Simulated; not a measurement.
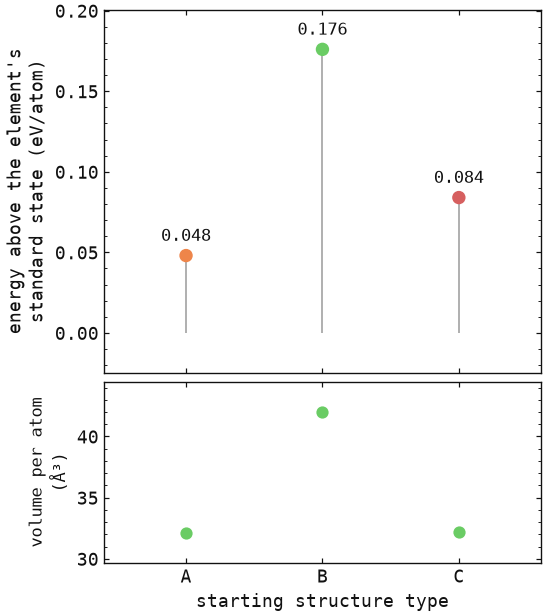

Plotted: energy above the element's standard state of each starting structure type, with the volume per atom below, for Pb. The labels are replaced by letters. In alphabetical order the cases are: beta-tin type; black phosphorus type; diamond type.

How it was computed, with an electronic-structure code: a formula put on the sites of a structure type, uncorrected energy per atom over the elements' standard states (H N O F Cl as gases), plane-wave PAW DFT, cell and atoms relaxed at 0 K and 0 GPa, spin start parallel or as listed, metals to 4 meV/atom. Level: r2SCAN, no spin polarisation.

- wave cutoff: 500 eV

The names give the starting types; a cell can relax into another structure.

Question: Which letter stands for which starting structure type?

Answer: A: black phosphorus type (0.048 eV/atom); B: diamond type (0.176 eV/atom); C: beta-tin type (0.084 eV/atom).

Run times: 3 timed runs behind this (r2SCAN cell relaxation; inputs of 2 atoms) took 61 s to 3.9 min of wall time each, on 1 to 4 threads (processor not recorded). The program was a development build.
